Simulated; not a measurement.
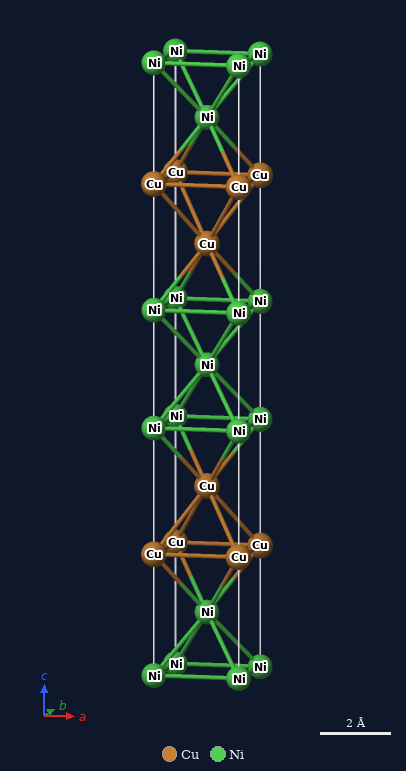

We look at a ball-and-stick model of the crystal slightly off an axis. The parallelepiped is the conventional unit cell. Cell: a = 2.52 Å, b = 2.52 Å, c = 17.81 Å, α = 90.00°, β = 90.00°, γ = 90.00°.

It derives from a structure type filled with these elements by a generator (whether the compound takes this form wasn't checked). Earlier steps of the study, as a rule a relaxation of our own, may have changed the cell and positions, so they can lie some per cent off the listed ones. A calculation with the program used it as input.

Summary of the structure:

The solid is Cu2Ni3. Space group I4/mmm (No. 139), lattice body-centred tetragonal. The cell comprises 2 formula units: 4 Cu, 6 Ni. The coordination shell of Cu holds eight Cu and four Ni in a cuboctahedral arrangement (about 2.5 to 2.6 Å to Cu, 2.5 Å to Ni). Ni takes two kinds of site: 2a with twelve Ni in a cuboctahedral arrangement at about 2.5 Å; 4e with eight Ni and four Cu in a cuboctahedral arrangement (about 2.5 Å to Ni, 2.5 Å to Cu). The bonds build a three-dimensional framework.

All computed values are from DFT PBE, scalar-relativistic, plane waves, PAW. Settings: a kinetic-energy cutoff of 420 eV, k-points about 0.18 Å⁻¹ apart, Gaussian smearing of 0.1 eV, collinear spins.

Which atoms carry magnetic moments in this run, and how do they order?

The state reached is ferromagnetic. Sizes: Ni 0.5 to 0.6 μB; net moment 1.5 μB in the run's cell of 5 atoms.

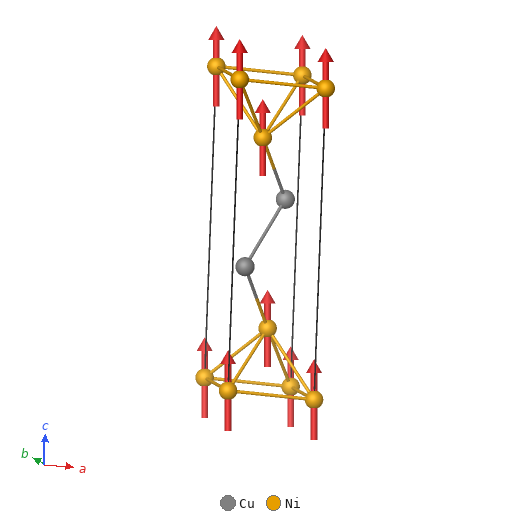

Site moments above 0.25 μB as arrows, small induced ones on non-metal atoms left out (red along the largest or up, blue against, purple across). The run's cell of 5 atoms is drawn in a reduced setting, so axes and origin can differ from the first picture.

What is the electronic character?

No gap: in this calculation bands cross the Fermi level.

What net charge does each kind of atom have (Bader)?

Cu +0.02 e; Ni -0.02 to +0.01 e.

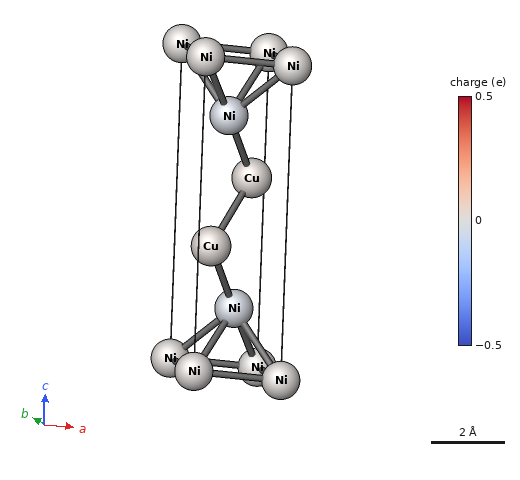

The atoms coloured by those charges. The run's cell of 5 atoms is drawn in a reduced setting, so axes and origin can differ from the first picture.

Are forces and stress small enough to call this relaxed?

Yes. All forces vanish to within 0.01 eV/Å. The pressure is 0.0 GPa, close to zero.

Run time: the run behind this (5 atoms in its input, 2 SCF iterations) took 3.5 min (wall time) on 4 threads of Intel Xeon Platinum 8175M (Skylake/Cascade Lake), with a peak memory of 2.9 GiB. Command: `dft run input.yaml --threads 4 --pin off --max-ram 8192MiB --backend cpu --events-out ev --progress --plain --runs-dir out`. The host was shared, and the program was a development build.
